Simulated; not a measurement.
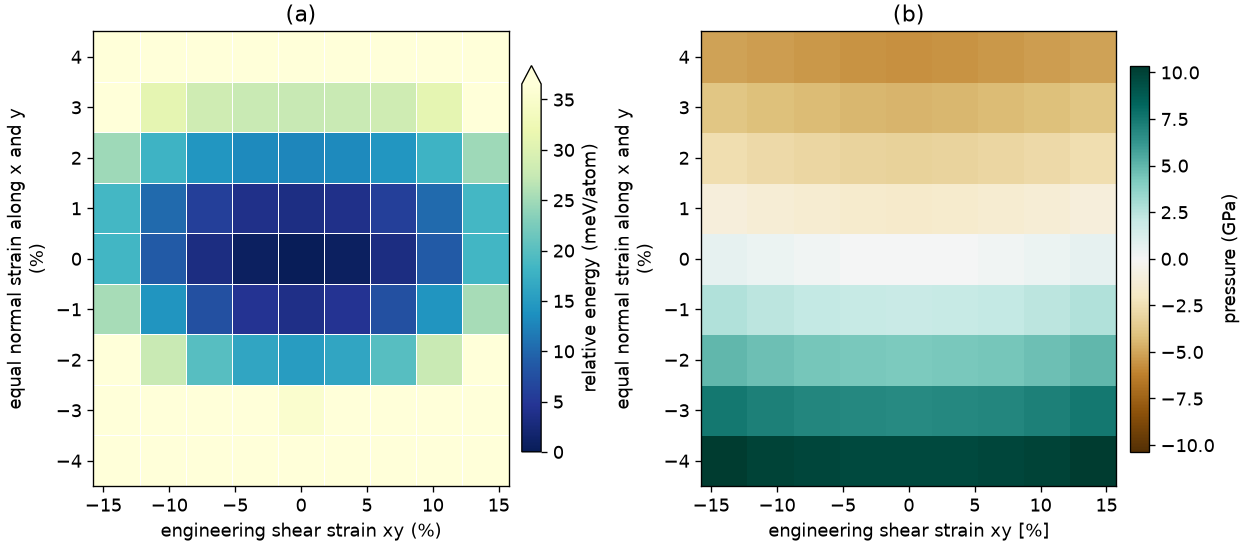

LuSe (Fm-3m, No. 225; 2 atoms in the cell). The energy is mapped over two homogeneous strains (x, y and z along the cube axes). First axis: engineering shear strain xy. Second axis: equal normal strain along x and y. Nothing is relaxed (symmetry fixes all fractional coordinates). Grid: 9 × 9 points; 45 points were computed and 36 follow by symmetry. Points are written as (first, second). All energies are given in meV/atom relative to the lowest grid point. Theory: DFT PBEsol, scalar-relativistic, plane waves, PAW. Settings: cutoff 420 eV, k-mesh 14×14×14, gaussian smearing 0.15 eV, no spin polarisation.

Panel (a) is the energy and panel (b) the computed pressure on the same grid.

The picture shows one coloured cell a grid point, one colour for all values above the top of the scale.

**How does the pressure vary over the map, and what is it at the lowest grid point?**

It runs from −5.7 GPa at (0.0 %, 4 %) to 10.4 GPa at (−14.0 %, −4 %). At the lowest grid point, (0.0 %, 0 %), it is 0.0 GPa.

Timing: a run of the calculation behind this (2 atoms in its input) needed 5.2 min on 2 threads of Intel Xeon 6975P-C (Granite Rapids). Launch command: `dft run input.yaml --threads 2 --pin off --max-ram 5120MiB --backend cpu --events-out ev --progress --plain --runs-dir out`. The host was shared, so the time is rough. The program was a development build.
